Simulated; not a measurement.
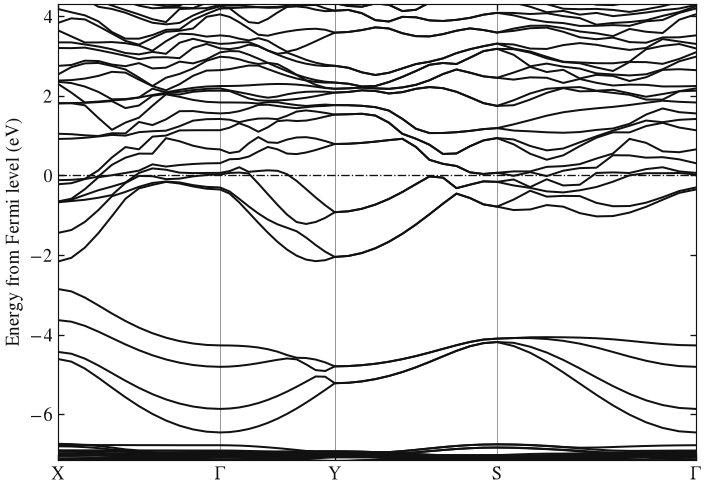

Band structure. Energies are counted from the Fermi level.

This input was run:

```
crystal:
  lattice:
    - [4.0159096027, 0.0, 0.0]
    - [0.0, 5.6793538254, 0.0]
    - [0.0, 0.0, 23.5190307382]
  atoms:
    - { symbol: Sr, position: [0.0, 0.5, 0.3190007342] }
    - { symbol: Hg, position: [0.5, 0.0, 0.3250207219] }
    - { symbol: Sr, position: [0.0, 0.0, 0.4411698842] }
    - { symbol: Hg, position: [0.5, 0.5, 0.4364495482] }
    - { symbol: Sr, position: [0.0, 0.5, 0.5588300363] }
    - { symbol: Hg, position: [0.5, 0.0, 0.5635504175] }
    - { symbol: Sr, position: [0.0, 0.0, 0.6809993329] }
    - { symbol: Hg, position: [0.5, 0.5, 0.6749793247] }
basis:
  ecutwfc: 420
kpoints:
  mp_grid: { grid: [9, 6, 1] }
  band_path:
    path: [[0.5, 0, 0], [0, 0, 0], [0, 0.5, 0], [0.5, 0.5, 0], [0, 0, 0]]
    npoints: 12
hamiltonian:
  xc: pbe
scf:
  occupations: { method: gaussian, width: 0.1 }
  n_extra_bands: 22
output:
  forces: true
  eigenvalues: true
  populations: true
  fatbands: true
  write_density: true
  write_potential: true
  elf: true
  volumetric_format: npy
efield:
  axis: 3
  dipole_correction: true
  ramp_width: 0.04
```

Run as:
```bash
dft run input.yaml --threads 2 --pin off --max-ram 5632MiB --backend cpu --events-out ev --progress --plain --runs-dir out
```

> Metal, semiconductor or insulator?

A metal: bands cross the Fermi level along this path.

> Which levels at X lie nearest to the Fermi level?

At X the nearest levels lie 0.12 eV below and 0.91 eV above the Fermi level.

Spin-orbit coupling is left out, which matters for Hg.

The PBE single point behind this (8 atoms in its input) took 4.2 min of wall time on 2 threads of Arm Neoverse V1, with a peak memory of 1.7 GiB. The host was shared with other jobs. The program was a development build.
